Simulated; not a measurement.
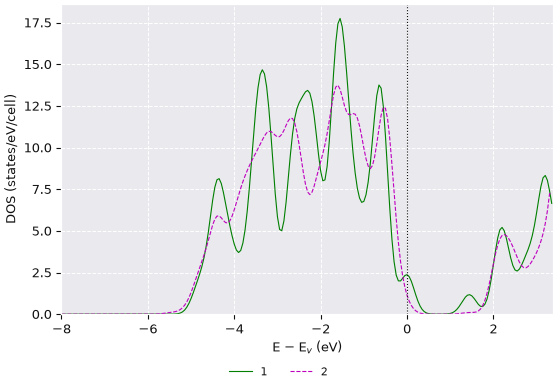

Densities of states of two runs on LaCuSO, space group P4/nmm, 8 atoms in the cell, each from its own valence-band top, built from the levels of each run's k mesh with Gaussians 0.4 eV wide, which blur the band edges.

Input of the base run:

```
crystal:
  lattice:
    - [3.981144, 0.0, 0.0]
    - [0.0, 3.981144, 0.0]
    - [0.0, 0.0, 8.871677]
  atoms:
    - { symbol: La, position: [0.25, 0.25, 0.13612] }
    - { symbol: La, position: [0.75, 0.75, 0.86388] }
    - { symbol: S, position: [0.25, 0.25, 0.69432] }
    - { symbol: S, position: [0.75, 0.75, 0.30568] }
    - { symbol: O, position: [0.75, 0.25, 0.0] }
    - { symbol: O, position: [0.25, 0.75, 0.0] }
    - { symbol: Cu, position: [0.75, 0.25, 0.5] }
    - { symbol: Cu, position: [0.25, 0.75, 0.5] }
  symmetry: { tolerance: 0.0003 }
kpoints:
  mp_grid: { grid: [5, 5, 2], shift: [0, 0, 0] }
magnetization:
  spin_polarized: false
scf:
  occupations: { method: fermi_dirac }
hamiltonian:
  pseudopotentials: { kind: paw }
  xc: pbe
basis:
  ecutwfc: 420
output:
  forces: true
  stress: true
  eigenvalues: true
```

Launched with:
```bash
dft run input.yaml --threads 1 --pin off --max-ram 2560MiB --backend cpu --events-out ev --progress --plain --runs-dir out
```

The second run changes kpoints.mp_grid.grid from [5, 5, 2] to [2, 2, 1].

**Which curve is the changed run?**

Curve 1. Both runs have a gap of 1.44 eV on their mesh. The coarser mesh has fewer levels, so its curve breaks up into taller, sparser peaks. The free energy rises by 48 meV an atom. The changed setting is too loose to trust, so the base run is the one to use.

On the base run: The structure was built from a prototype or by substitution, so it need not be a known phase. The atoms aren't at rest in this cell (largest force 1.8 eV/Å), so the relaxed material can differ.

Of two timed runs behind this (inputs of 8 atoms), the shorter needed 2.4 s of wall time and the longer 8.1 s, on one thread of Arm Neoverse V1. The hosts were shared, so the times are rough. The program was a development build.
